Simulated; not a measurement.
# Cd4TeSe3: what the fields show

```
Cd Te Se
1.0
     6.30232    0.00000    0.00000
     0.00000    6.30232    0.00000
     0.00000    0.00000    6.30232
Cd Te Se
4 1 3
Cartesian
  4.6737 4.6737 1.6286
  4.6737 1.6286 4.6737
  1.6286 4.6737 4.6737
  1.6286 1.6286 1.6286
  0.0000 0.0000 0.0000
  0.0000 3.1512 3.1512
  3.1512 0.0000 3.1512
  3.1512 3.1512 0.0000
```

Space group P-43m; a structure generated by program, which may or may not match a known phase.

Computed with an electronic-structure code, DFT PBE, scalar-relativistic, plane waves, PAW.

The density is the valence pseudo-density of a PAW calculation; it isn't the true density close to the nuclei.

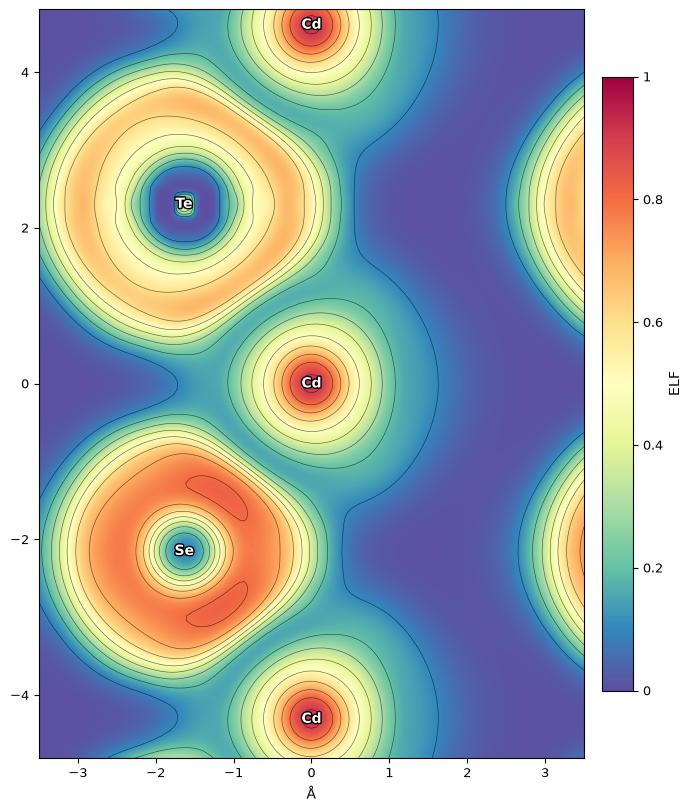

Figure 1. ELF on the (011̄) plane of the conventional cell.

What does the map show?

Answer.
- The plane passes through Cd, Te and Se nuclei.
- Cd–Se (2.70 Å): the ELF is about 0.40 at the midpoint and 0.15 at its lowest between the atoms.
- Cd–Te (2.82 Å): the ELF is about 0.50 at the midpoint.
- The features right at Cd lie inside the PAW spheres, where the map follows smoothed inner orbitals and isn't to be read closely.

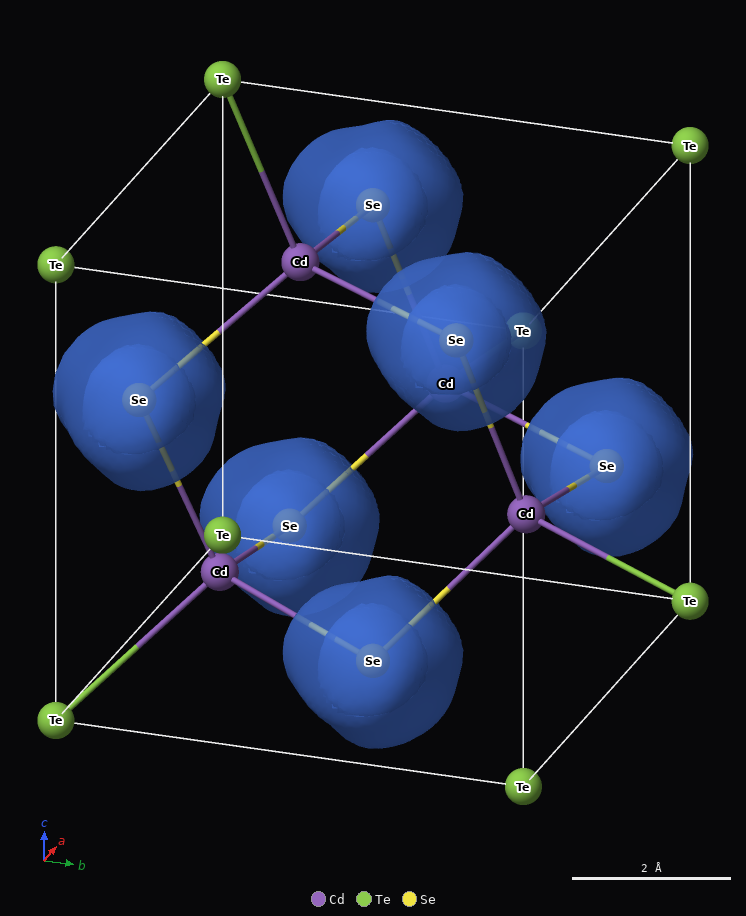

Figure 2. Isosurface of the ELF at 0.75 (blue), seen at an oblique angle. Core shells and regions of very low density are left out. Sticks mark near contacts.

What do the ELF domains correspond to?

Answer. At this value the surface marks out three regions wrapped around Se (the valence shell of each), counted in one cell of 8 atoms. Any copies at cell faces, edges or corners count once.

Does the calculation make it a metal, or give it a gap?

Answer. It is gapped, with a Kohn–Sham gap of 0.43 eV at the computed k-points (the band edges may lie off the mesh, which would make the gap smaller).

The PBE cell relaxation behind this (8 atoms in its input) needed 11 s of wall time on 4 threads of Intel Xeon 6975P-C (Granite Rapids), with a peak memory of 0.98 GiB. Command: `dft run input.yaml --threads 4 --pin off --max-ram 8192MiB --backend cpu --events-out ev --progress --plain --runs-dir out`. The host was shared, so the time is rough. The program was a development build.
